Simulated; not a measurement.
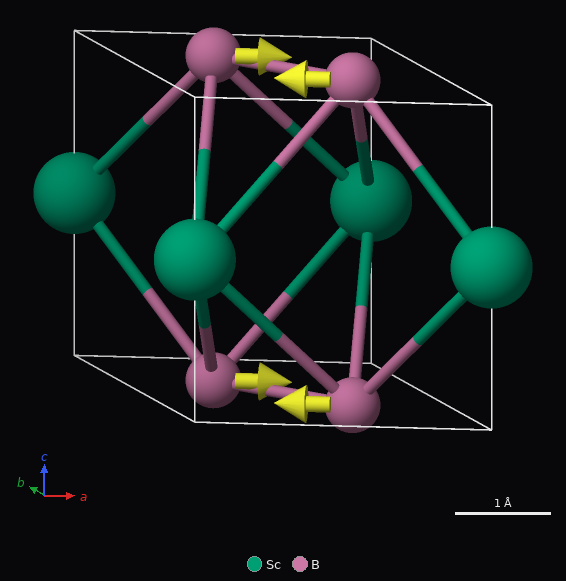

Normal modes of a crystal of ScB$_{2}$ (a generated structure), space group P6/mmm (No. 191), at the zone centre. The optical levels lie at 411 (×2), 422, 607, 756 (×2) cm⁻¹. One mode is drawn. The yellow arrows are the displacements of the atoms (eigenvector over the root of the mass), of arbitrary overall length and sign. A ball-and-stick model of the cell of the calculation, seen slightly off an axis.

The calculation used DFT PBE, scalar-relativistic, plane waves, PAW. Settings: plane-wave cutoff 420 eV; k-point mesh 18 × 18 × 14; occupations fermi dirac; smearing width 0.15 eV; no spin polarisation.

The frequencies depend somewhat on the k-mesh and the smearing.

Question: To which level does it belong?

Answer: The level at 756 cm⁻¹. This is the E₂g mode (doubly degenerate; one member of the set is drawn), the highest optical level, Raman-active by symmetry. The Sc atoms stay at rest; atoms of one kind move against one another, with no net shift of their sublattice; it stretches short B–B bonds (1.81 Å).

Timing: the PBE phonon run behind this took 62 s of wall time on one thread of Intel Xeon 6975P-C (Granite Rapids), with a peak memory of 1.3 GiB. Launch command: `dft run input.yaml --threads 1 --pin off --max-ram 2048MiB --backend cpu --events-out ev --progress --plain --runs-dir out`. The host was shared with other jobs. The program was a development build.
